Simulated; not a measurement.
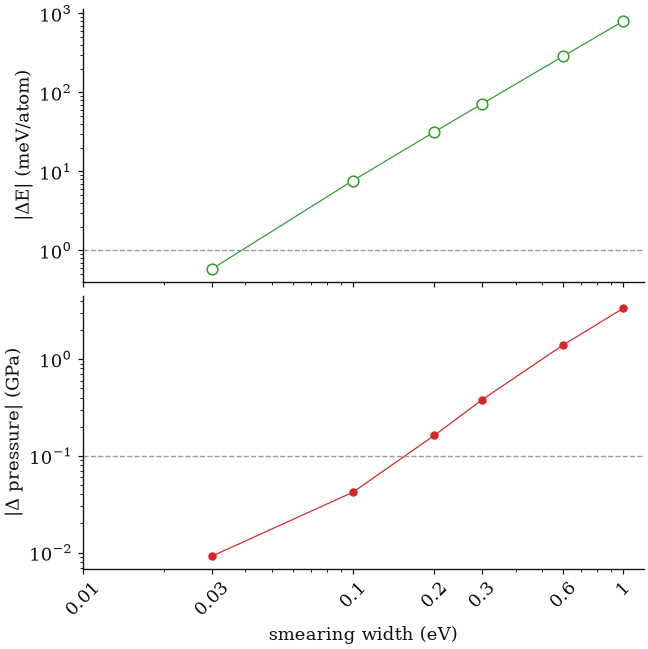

One cell, run at 7 values of the smearing width.
In (C2/m, 1 atom in the cell); DFT, PBE, plane waves (420 eV) with PAW, scalar-relativistic; 11×11×14 k-mesh, Fermi–Dirac smearing.
ΔE is the free energy less its value at the smallest setting, 0.01 eV.
Dashed lines or grey bands mark the tolerance: 1 meV/atom and 0.1 GPa.
On logarithmic panels, open markers lie below the reference value and filled ones above.

What is enough for the free energy to 1 meV/atom?

The free energy is within 1 meV/atom of the smallest setting's value from 0.03 eV down. It is off by 800 meV/atom at 1 eV, 72 meV/atom at 0.3 eV and 7.7 meV/atom at 0.1 eV (always below it). The free energy falls with the width because it holds the −TS term of the fractional occupations.

How does the pressure behave (tolerance 0.1 GPa)?

The pressure is within 0.1 GPa of the smallest setting's value from 0.1 eV down. It is off by 3.3 GPa at 1 eV, 0.38 GPa at 0.3 eV and 0.16 GPa at 0.2 eV (always above it).

Cost: 7 timed runs behind this needed 8.6 to 19 s of wall time each (median 16 s), on one thread of Intel Xeon Platinum 8259CL (Skylake/Cascade Lake). The hosts were shared with other jobs. The program was a development build.
